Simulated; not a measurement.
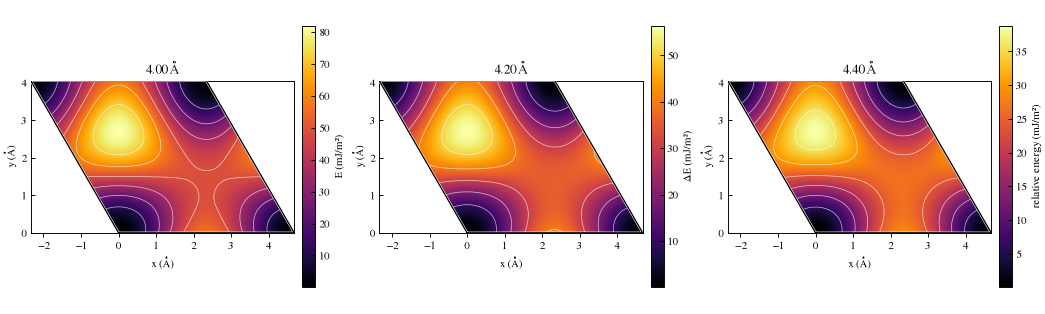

Three maps of one series, each from its own lowest grid point and on its own colour scale; the layer distance changes from map to map. A bilayer of two CdTe sheets of the honeycomb type, the upper one turned by 180 degrees about the normal (4 atoms in the cell). 
- The upper layer of a bilayer is slid over the lower one; relaxed at each slide: nothing; the origin of the map has Te4 above Cd1.
- Places are given modulo a cell vector. The map is drawn in real space over the plane of the slide.
- The grid has 9 × 9 points.
- All energies are given in mJ/m² relative to the lowest grid point.
- At a held distance the lowest stacking need not be the one that binds best once the distance relaxes.
- These are results of an electronic-structure code, DFT PBE+D3(BJ), scalar-relativistic, plane waves, PAW, not measurements. Settings: cutoff 420 eV, k-mesh 6×6×1, gaussian smearing 0.05 eV, no spin polarisation.

Drawn: a smooth colour map with a few white contour lines, the outline of one cell of the plane. Between grid points the surface is interpolated.

The span runs from the lowest to the highest grid point; passes are read from the interpolated surfaces.

| layer distance | lowest grid point | span (mJ/m²) | easiest pass (mJ/m²) |
| --- | --- | --- | --- |
| 4.00 Å | Te above Cd | 82 | 48 |
| 4.20 Å | Te above Cd | 56 | 36 |
| 4.40 Å | Te above Cd | 39 | 26 |

Question: One more map of the series was computed, for the layer distance 4.35 Å. What do you expect for it?

Answer: A straight line of ln(span) against the layer distance through the 3 maps has the slope −1.9 per Å (a decay length of 0.54 Å) and gives 42.5 mJ/m² at 4.35 Å. The computed span is 42.5 mJ/m², below the fit by 0 %. The lowest grid point is Te above Cd, as for 4.00 Å, 4.20 Å and 4.40 Å. The easiest pass out of the lowest well is about 28 mJ/m².

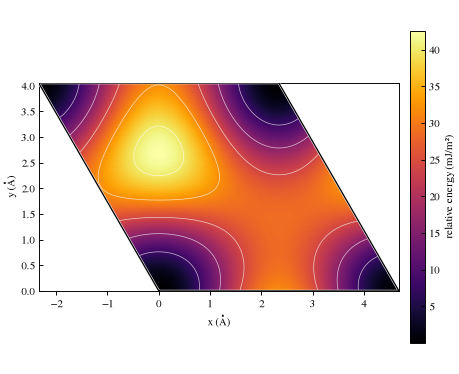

The map for 4.35 Å.

PAW datasets: the set soft_1.

Time and hardware: 4 timed runs behind this (inputs of 4 atoms) needed 7.9 to 15 min of wall time each, on one thread of Arm Neoverse N1 or Arm Neoverse V1. Launch command: `dft run input.yaml --threads 1 --pin off --max-ram 3072MiB --backend cpu --events-out ev --progress --plain --runs-dir out`. The hosts were shared, so the times are rough. The program was a development build.
